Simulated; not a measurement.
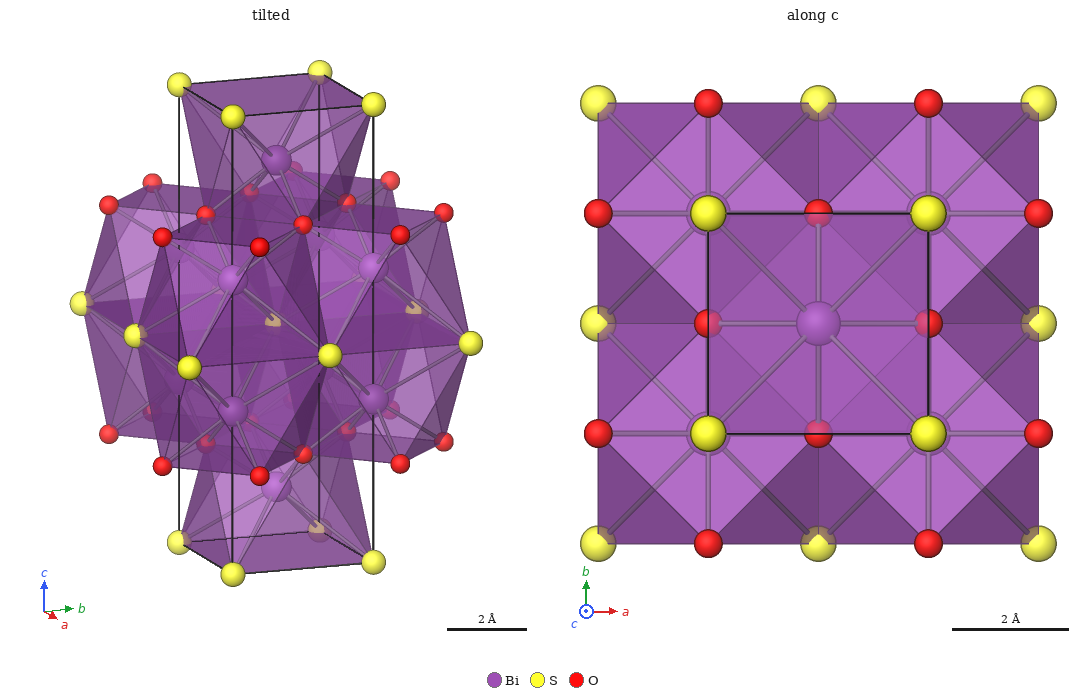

View slightly off an axis and along the c axis, drawn as a polyhedral model. The lines enclose the conventional unit cell; boundary atoms appear with their images. Some atoms of the next cells are drawn as well.

Bi₂SO₂, ThCr₂Si₂ type, space group I4/mmm (No. 139), a = 3.825 Å, b = 3.825 Å, c = 11.947 Å, α = 90.00°, β = 90.00°, γ = 90.00°. The cell started as a structure type filled with these elements by a generator (whether the compound takes this form wasn't checked). Earlier steps of the study may have refined or changed the cell and positions. The program was used for an electronic-structure calculation on it.

This one geometry was computed with an electronic-structure code (DFT, plane waves, PAW) at five levels of theory: HSE06, PBE with spin-orbit coupling, r2SCAN, PBE and PBE0.

### Which level gives the highest pressure at this volume, and what does that say about its equilibrium volume?

Highest: PBE with spin-orbit coupling (5.1 GPa), which points to the largest equilibrium volume. Lowest, with the smallest volume: HSE06 (-0.3 GPa) and PBE0 (-0.3 GPa). Levels within 0.5 GPa of each other can't be told apart.

### How does the band gap change with the level of theory?

PBE with spin-orbit coupling: a gap of 0.63 eV, indirect; PBE: a gap of 0.86 eV, indirect; r2SCAN: a gap of 1.20 eV, indirect; HSE06: a gap of 1.54 eV, indirect; PBE0: a gap of 2.17 eV, indirect.

### Collect the results in a table.

| level | cutoff (eV) | k-mesh of the run's cell | gap (eV) | pressure (GPa) |
| --- | --- | --- | --- | --- |
| HSE06 | 420 | 6×6×6 | 1.54 | -0.3 |
| PBE with spin-orbit coupling | 420 | 10×10×10 | 0.63 | 5.1 |
| r2SCAN | 500 | 10×10×10 | 1.20 | 1.3 |
| PBE | 420 | 10×10×10 | 0.86 | 4.5 |
| PBE0 | 420 | 6×6×6 | 2.17 | -0.3 |

Gaps are taken on the k-mesh or band path of each run.

Time and hardware: 5 timed runs behind this (inputs of 5 atoms) took 6.7 to 80 s of wall time each (median 15 s), on 2 threads of AMD EPYC 7R13 (Zen 3), plus one NVIDIA H100 GPU for 3 of the runs. Among them: PBE band structure, 6.7 s on 2 threads; r2SCAN single point, 14 s on 2 threads; PBE0 single point, 77 s on one NVIDIA H100 GPU, with 2 threads; HSE06 single point, 80 s on one NVIDIA H100 GPU, with 2 threads. This isn't a like-for-like benchmark. The hosts were shared, and the program was a development build.
